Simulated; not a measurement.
# KYS2: a failed or faulty run and its cure

System: KYS2 (R-3m, 4 atoms in the cell).
Method of the first run: DFT, PBE, plane waves, PAW, no spin polarisation.

The structure is a generated one, with these elements put on the sites of a known structure type; it need not be a known phase. Some settings of this run were made unusual or wrong on purpose. Text and figures count atoms from 1; the logs count them from 0 in places.

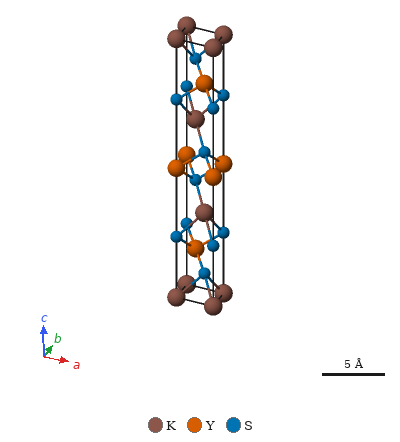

Figure 1. The starting structure (ball-and-stick view of the cell 3 times as large as that of the calculation, set on its symmetry axes, seen slightly off an axis).

Input file, the first run:
```yaml
crystal:
  lattice:
    - [1.997348, 3.459506, 0.0]
    - [-1.997348, 3.459506, 0.0]
    - [-1.997348, 1.153165, 7.230057]
  atoms:
    - { symbol: K, position: [0.0, 0.0, 0.0] }
    - { symbol: "Y", position: [0.5, 0.0, 0.5] }
    - { symbol: S, position: [0.2345, 0.531, 0.7035] }
    - { symbol: S, position: [0.7655, 0.469, 0.2965] }
  symmetry: { tolerance: 0.0003 }
kpoints:
  mp_grid: { grid: [6, 6, 6], shift: [0, 0, 0] }
magnetization:
  spin_polarized: false
scf:
  occupations: { method: fermi_dirac }
  max_iter: 75
hamiltonian:
  pseudopotentials: { kind: paw }
  xc: pbe
basis:
  ecutwfc: "120 eV"
output:
  forces: true
  stress: true
  eigenvalues: true
relax:
  max_steps: 40
  cell: {}
```

Launched with:
```bash
dft run input.yaml --threads 1 --pin off --max-ram 2560MiB --backend cpu --events-out ev --progress --plain --runs-dir out
```

Hardware: 1 thread of Intel Xeon @ 2.50GHz (Skylake/Cascade Lake), 128 GiB of memory available, shared host.

Output, shortened to warnings, some set-up lines, iterations and results (the first run):
```
Warning: crystal.lattice misses the space group found at crystal.symmetry.tolerance 3.0e-4 in a digit that the deck types, which is why this is a warning: making the lattice exact moves one of its numbers by a whole unit of that number's last typed decimal, or more. The operation that it misses by the most changes a squared length by the fraction 1.42e-6. The run uses the lattice that is a …
Warning: basis.ecutwfc = 120 eV is below the records' recommended 420 eV, and the density's cutoff is lower with it unless basis.ecutrho_ratio is high enough to keep the records' density cutoff: compare with a run at a higher cutoff
Basis set: ecut = 120 eV, 313 PW (Γ), exchange–correlation on 30×30×60 points (8 copies of the dense FFT grid, shifted against one another)
Symmetry: 12 space group operations
k-points: 32 of 216
Initial density: superposition of atomic densities (neutral atoms: chi_scale 0, normalization atom), corrected by the library's trained network
[...]
SCF iter   1: F=—  HF=-7172.314175 eV  |F-HF|=—  |Δ(HF+E_count)|=         —  Δρ=9.65e-2  dr2=5.31e0  ethr=1.77e-3  ⟨swp⟩=5.2  Hψ=2946  notcnv=0
SCF iter   2: F=—  HF=-7170.320622 eV  |F-HF|=—  |Δ(HF+E_count)|=    1.99e0  Δρ=4.75e-2  dr2=1.23e0  ethr=1.77e-3  ⟨swp⟩=2.0  Hψ=1536  notcnv=0
SCF iter   3: F=—  HF=-7169.724560 eV  |F-HF|=—  |Δ(HF+E_count)|=   5.96e-1  Δρ=2.01e-3  dr2=1.90e-3  ethr=1.77e-3  ⟨swp⟩=2.2  Hψ=1286  notcnv=0
SCF iter   4: F=—  HF=-7169.727261 eV  |F-HF|=—  |Δ(HF+E_count)|=   2.70e-3  Δρ=3.28e-4  dr2=1.21e-4  ethr=5.95e-6  ⟨swp⟩=2.0  Hψ=1118  notcnv=0
SCF iter   5: F=—  HF=-7169.727340 eV  |F-HF|=—  |Δ(HF+E_count)|=   7.95e-5  Δρ=8.57e-5  dr2=1.40e-5  ethr=3.77e-7  ⟨swp⟩=2.0  Hψ=925  notcnv=0
[... 258 lines ...]
SCF iter   4: F=—  HF=-7169.891521 eV  |F-HF|=—  |Δ(HF+E_count)|=   3.12e-8  Δρ=1.66e-6  dr2=2.57e-9  ethr=5.58e-10  ⟨swp⟩=2.0  Hψ=1105  notcnv=0
SCF iter   5: F=—  HF=-7169.891521 eV  |F-HF|=—  |Δ(HF+E_count)|=  3.61e-10  Δρ=3.95e-7  dr2=1.96e-10  ethr=8.04e-12  ⟨swp⟩=2.3  Hψ=1161  notcnv=0
SCF iter   6: F=-7169.891521 eV  HF=-7169.891521 eV  |F-HF|=4.55e-12  |Δ(HF+E_count)|=  8.73e-11  Δρ=1.49e-7  dr2=2.63e-11  ethr=1.00e-12  ⟨swp⟩=4.0  Hψ=1886  notcnv=0
SCF 36 converged in 6 iterations: F = -7169.891521 eV  dr2 = 2.63e-11
relax step  36: F+E_penalty+E_count = -7169.89152143 eV  Δ(F+E_penalty+E_count) = +1.078e-2 eV  max|allowed force component| = 1.532e-3 eV/Å  Δτ_max = 0.0000 Å  P = -0.013 …
basis re-selected at this cell: Δ(F+E_penalty+E_count) = +1.078e-2 eV, ΔP = -0.007 GPa vs the last step (what re-selecting the basis moved, of the pressure what is left beyond the Pulay correction that the steps carried, after the strain that the cell walked since its last selection, with what the …
SCF converged after 6 iterations
Free energy (F): -7169.891521 eV
Harris-Foulkes:  -7169.891521 eV  (|F-HF|=4.55e-12)
Internal energy: -7169.891521 eV  (E = F + TS)
E sigma→0 (E₀):  -7169.891521 eV
Entropy (-TS):   -0.000001 eV (-0.000 meV/atom)
Fermi energy:    7.157358 eV
--- Per-component energies (eV) ---
  E_band       = -235.953470
  E_kinetic    = 737.013164
  E_local      = -1370.269985  (includes V_loc(G=0)·N_el)
  E_nonlocal   = 121.186469
  E_hartree    = 442.292424
  E_xc         = -494.272000
  E_vxc        = -529.350141  (∫ρ·V_xc dr)
  E_paw        = -4796.098068  (= ΣΔE_a)
  E_vpaw       = -79.113753  (= ΣTr[D̂ρ^β])
  E_aug_tail   = -0.004117  (compensation charges beyond the density's cutoff)
  E_ewald      = -1809.739406
  E_smearing   = -0.000001  (= −TS)
  E_closure    = 0.000000  (closes the sum)
  Σ components = -7169.891521   (vs F -7169.891521, Δ=0.00e0)
--- Forces (eV/Å), atoms counted from 1 ---
  atom   1  K      0.00000000     0.00000000     0.00000000
  atom   2  Y     -0.00000000     0.00000000     0.00000000
  atom   3  S     -0.00000000    -0.00000000     0.00153234
  atom   4  S      0.00000000     0.00000000    -0.00153234
  max |Σ_I F_I| component: 4.63e-18 eV/Å
--- Stress (GPa, compression-positive) ---
       -0.002706      -0.000000      -0.000000
        0.000000      -0.002706       0.000000
       -0.000000       0.000000      -0.033349
  P = ⅓ Tr σ = -0.0129 GPa (-0.129 kbar)
--- Relaxed structure (23 steps of the walk, 21 accepted, 13 SCFs on fresh bases) ---
  F+E_penalty+E_count = -7169.89152143 eV   max|allowed force component| = 1.532e-3 eV/Å   (the final SCF, on the basis selected at the relaxed cell)
  cell:  # Å, volume = 101.8197 Å³
    - [2.020745455794965, 3.5000337986006955, 8.875074786312245e-7]
    - [-2.020745455794965, 3.5000337986006955, 8.87507478694273e-7]
    - [-2.020745455794965, 1.166676107635627, 7.198104305685992]
  atoms:
    - { symbol: K, position: [3.124412118041523e-22, -6.247939411107896e-22, 9.372351529153923e-22] }
[...]
```

Question: What went wrong, and how is the input to be mended?

Answer: This input holds a deliberate fault: a cutoff far too low (`basis.ecutwfc`). The plane-wave basis is far from complete, so energies, forces and above all the stress are wrong. The program still converged; that alone doesn't make its numbers results for the intended system. Warnings of the run: the cutoff is below the recommended one; the structure was made exactly symmetric.

A run of the same system that converges differs from this input as follows (lines with − go, lines with + come):
```diff
-  max_iter: 75
-  ecutwfc: "120 eV"
+  ecutwfc: 420
```

Output, shortened to warnings, some set-up lines, iterations and results (the second run):
```
Warning: crystal.lattice misses the space group found at crystal.symmetry.tolerance 3.0e-4 in a digit that the deck types, which is why this is a warning: making the lattice exact moves one of its numbers by a whole unit of that number's last typed decimal, or more. The operation that it misses by the most changes a squared length by the fraction 1.42e-6. The run uses the lattice that is a …
Basis set: ecut = 420 eV, 1987 PW (Γ), exchange–correlation on 54×54×108 points (8 copies of the dense FFT grid, shifted against one another)
Symmetry: 12 space group operations
k-points: 32 of 216
Initial density: superposition of atomic densities (neutral atoms: chi_scale 0, normalization atom), corrected by the library's trained network
[...]
SCF iter   1: F=—  HF=-7198.213173 eV  |F-HF|=—  |Δ(HF+E_count)|=         —  Δρ=6.79e-4  dr2=5.98e-4  ethr=1.77e-3  ⟨swp⟩=5.6  Hψ=3105  notcnv=0
SCF iter   2: F=—  HF=-7198.210838 eV  |F-HF|=—  |Δ(HF+E_count)|=   2.33e-3  Δρ=3.03e-4  dr2=1.00e-4  ethr=1.87e-6  ⟨swp⟩=2.1  Hψ=1410  notcnv=0
SCF iter   3: F=—  HF=-7198.210960 eV  |F-HF|=—  |Δ(HF+E_count)|=   1.22e-4  Δρ=9.88e-5  dr2=8.80e-6  ethr=3.12e-7  ⟨swp⟩=2.0  Hψ=1088  notcnv=0
SCF iter   4: F=—  HF=-7198.210967 eV  |F-HF|=—  |Δ(HF+E_count)|=   7.13e-6  Δρ=4.29e-5  dr2=1.56e-6  ethr=2.75e-8  ⟨swp⟩=2.0  Hψ=824  notcnv=0
SCF iter   5: F=-7198.210970 eV  HF=-7198.210970 eV  |F-HF|=5.63e-8  |Δ(HF+E_count)|=   2.19e-6  Δρ=8.59e-6  dr2=9.76e-8  ethr=4.88e-9  ⟨swp⟩=2.2  Hψ=1002  notcnv=0
[... 27 lines ...]
SCF iter   4: F=—  HF=-7198.245331 eV  |F-HF|=—  |Δ(HF+E_count)|=   3.25e-9  Δρ=1.33e-6  dr2=9.90e-10  ethr=4.32e-11  ⟨swp⟩=2.0  Hψ=845  notcnv=0
SCF iter   5: F=—  HF=-7198.245331 eV  |F-HF|=—  |Δ(HF+E_count)|=   1.11e-8  Δρ=2.27e-7  dr2=5.13e-11  ethr=3.10e-12  ⟨swp⟩=2.0  Hψ=990  notcnv=0
SCF iter   6: F=-7198.245331 eV  HF=-7198.245331 eV  |F-HF|=8.19e-12  |Δ(HF+E_count)|=  2.27e-11  Δρ=7.13e-8  dr2=5.86e-12  ethr=1.00e-12  ⟨swp⟩=4.0  Hψ=2161  notcnv=0
SCF 5 converged in 6 iterations: F = -7198.245331 eV  dr2 = 5.86e-12
relax step   5: F+E_penalty+E_count = -7198.24533108 eV  Δ(F+E_penalty+E_count) = -8.255e-5 eV  max|allowed force component| = 2.905e-3 eV/Å  Δτ_max = 0.0000 Å  P = +0.024 …
basis re-selected at this cell: Δ(F+E_penalty+E_count) = -8.255e-5 eV, ΔP = -0.000 GPa vs the last step (what re-selecting the basis moved, of the pressure what is left beyond the Pulay correction that the steps carried, after the strain that the cell walked since its last selection, with what the …
SCF converged after 6 iterations
Free energy (F): -7198.245331 eV
Harris-Foulkes:  -7198.245331 eV  (|F-HF|=8.19e-12)
Internal energy: -7198.245329 eV  (E = F + TS)
E sigma→0 (E₀):  -7198.245330 eV
Entropy (-TS):   -0.000002 eV (-0.000 meV/atom)
Fermi energy:    6.625554 eV
--- Per-component energies (eV) ---
  E_band       = -230.897973
  E_kinetic    = 774.251239
  E_local      = -1494.486064  (includes V_loc(G=0)·N_el)
  E_nonlocal   = 118.461849
  E_hartree    = 502.397967
  E_xc         = -505.319941
  E_vxc        = -542.173341  (∫ρ·V_xc dr)
  E_paw        = -4807.661254  (= ΣΔE_a)
  E_vpaw       = -91.747582  (= ΣTr[D̂ρ^β])
  E_aug_tail   = 0.000003  (compensation charges beyond the density's cutoff)
  E_ewald      = -1785.889127
  E_smearing   = -0.000002  (= −TS)
  E_closure    = 0.000000  (closes the sum)
  Σ components = -7198.245331   (vs F -7198.245331, Δ=0.00e0)
--- Forces (eV/Å), atoms counted from 1 ---
  atom   1  K      0.00000000     0.00000000     0.00000000
  atom   2  Y     -0.00000000    -0.00000000     0.00000000
  atom   3  S     -0.00000000    -0.00000000     0.00290524
  atom   4  S      0.00000000     0.00000000    -0.00290524
  max |Σ_I F_I| component: 8.67e-19 eV/Å
--- Stress (GPa, compression-positive) ---
        0.042822       0.000000      -0.000000
        0.000000       0.042822       0.000000
       -0.000000       0.000000      -0.012598
  P = ⅓ Tr σ = 0.0243 GPa (0.243 kbar)
--- Relaxed structure (4 steps of the walk, 4 accepted, 1 SCFs on fresh bases) ---
  F+E_penalty+E_count = -7198.24533108 eV   max|allowed force component| = 2.905e-3 eV/Å   (the final SCF, on the basis selected at the relaxed cell)
  cell:  # Å, volume = 104.6795 Å³
    - [2.0256637824704224, 3.508552590290809, 8.896675981603364e-7]
    - [-2.0256637824704224, 3.508552590290809, 8.896675982244854e-7]
[...]
```

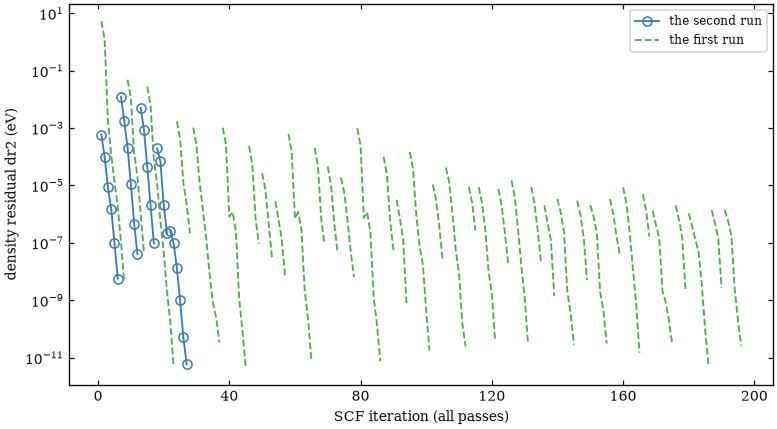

Figure 2. Convergence of the two runs: density residual dr2 against the SCF iteration. A break in a curve parts two SCF passes. The second run takes 27 iterations in all, and the first run takes 196.

The two runs side by side:

| quantity | the first run | the second run |
| --- | --- | --- |
| outcome | converged | converged |
| free energy per atom (eV) | −1792.4729 | −1799.5613 |
| pressure (GPa) | −0.01 | 0.02 |
| volume per atom (Å³) | 25.45 | 26.17 |
| largest force (eV/Å) | 0.002 | 0.003 |
| SCF iterations | 196 | 27 |
| irreducible k-points | 32 | 32 |
| wall time (shared host) | 61 s | 35 s |

The free energy of the second run is 7088.5 meV per atom lower, which comes mainly from the change of cutoff or grids; a solver setting shouldn't move a converged energy. The volume per atom goes from 25.45 to 26.17 Å³. More plane waves can only lower the energy of a fixed Hamiltonian, so the higher cutoff gives the lower value. The SCF takes 27 iterations over all geometry steps against 196. On the same kind of shared host the second run took about 0.58 times as long.

Notes on the second run: Warnings of the run: the structure was made exactly symmetric.
